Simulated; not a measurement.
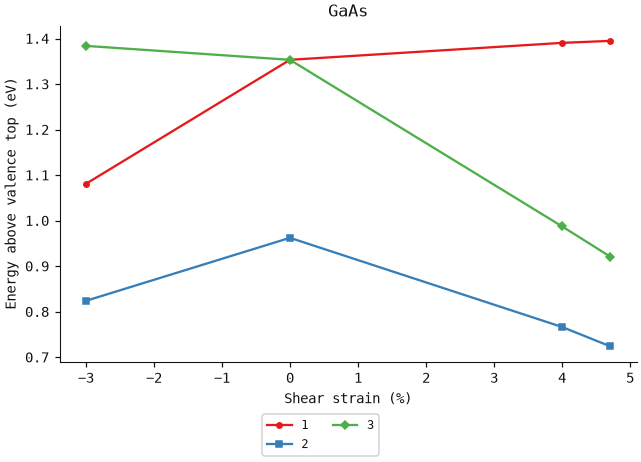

Lowest conduction level at each named k point, counted from the valence-band top at Γ. The curves are numbered.

System: zincblende GaAs, space group F-43m, 2 atoms in the primitive cell, relaxed with r2SCAN; unstrained, cubic a = 5.666 Å. The cell is sheared in the xy plane (engineering strain), and the atoms are relaxed again with r2SCAN. Points keep the names of the unstrained cell; those that the strain makes unlike carry their directions on the cubic axes x, y, z. Method: r2SCAN, built-in PAW set, no spin polarisation, no spin-orbit coupling, 8×8×8 k mesh, 500 eV cutoff.

Q: Which curve belongs to which k point: L [11−1]/[111], L [1−1−1]/[1−11] and Γ?

A: 1 is L [11−1]/[111]; 2 is Γ; 3 is L [1−1−1]/[1−11]. Γ goes from 0.82 through a maximum of 0.96 eV near 0 % to 0.72 eV, L [1−1−1]/[1−11] falls by 0.46 eV and L [11−1]/[111] rises by 0.31 eV.

Q: Which of these conduction levels is lowest, and does that change?

A: The lowest is the one at Γ, over the whole range, so among these points the gap stays direct.

The strain splits the threefold valence top at Γ, and levels count from its highest part. Spin-orbit coupling is left out, which matters for As. The PAW data sets were made with another functional. LDA, GGA and most meta-GGA functionals understate gaps.

Cost: 4 timed runs behind this (r2SCAN single point; inputs of 2 atoms) took 6.5 to 24 s of wall time each, on 2 to 4 threads of Arm Neoverse V1 (where recorded). Launch command of the longest: `dft run input.yaml --threads 2 --pin off --max-ram 2211MiB --backend cpu --events-out ev --progress --plain --runs-dir out`. Some hosts were shared, so the times are rough. The program was a development build.
